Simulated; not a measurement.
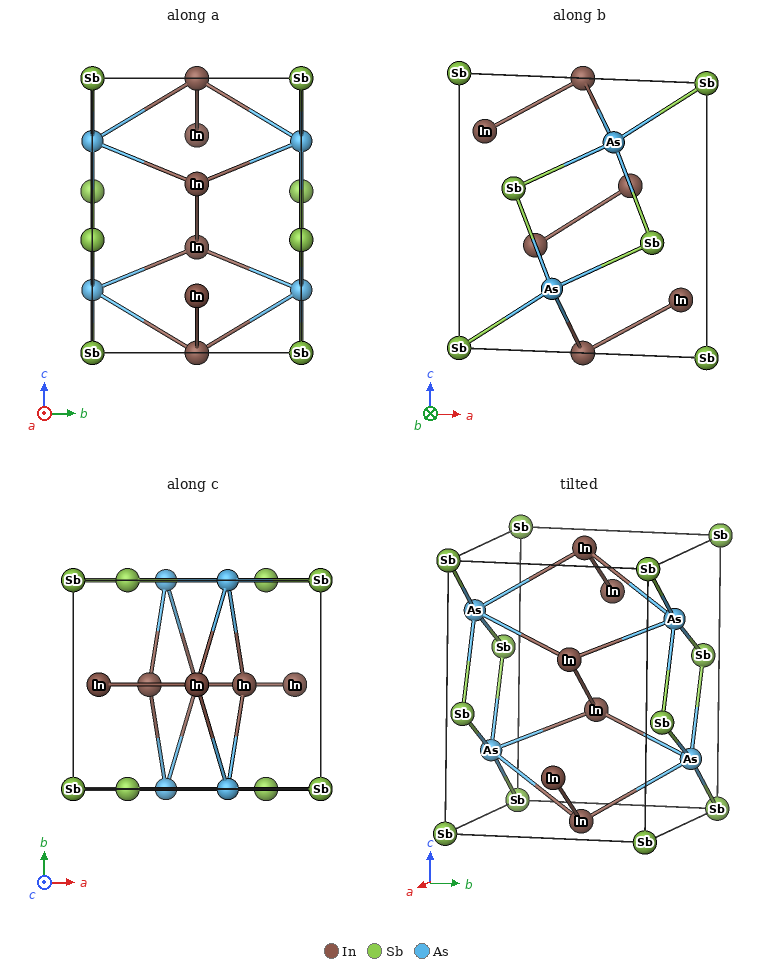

This ball-and-stick model is shown along the a axis, along the b axis, along the c axis and slightly off an axis. The lines enclose the conventional unit cell; boundary atoms appear with their images.

Lattice parameters: a = 6.610 Å, b = 5.574 Å, c = 7.335 Å, α = 90.00°, β = 92.35°, γ = 90.00°. Put a along x and b in the xy plane.

Record the structure as a POSCAR file, with free fractional coordinates to two decimals.

```
In Sb As
1.0
     6.610    0.000    0.000
     0.000    5.574    0.000
    -0.300    0.000    7.329
In Sb As
5 3 2
Direct
  0.50 0.50 0.00
  0.90 0.50 0.21
  0.31 0.50 0.38
  0.69 0.50 0.62
  0.10 0.50 0.79
  0.78 0.00 0.41
  0.22 0.00 0.59
  0.00 0.00 0.00
  0.3751 0.00 0.23
  0.6249 0.00 0.77
```

Source of the structure: a structure type filled with these elements by a generator (whether the compound takes this form wasn't checked). The final geometry of a relaxation with DFT PBE, scalar-relativistic, plane waves, PAW is shown.

The PBE cell relaxation behind this (10 atoms in its input) took 6.1 min on 4 threads of Arm Neoverse V1, with a peak memory of 1.9 GiB. Command: `dft run input.yaml --threads 4 --pin off --max-ram 8192MiB --backend cpu --events-out ev --progress --plain --runs-dir out`. The host was shared, and the program was a development build.
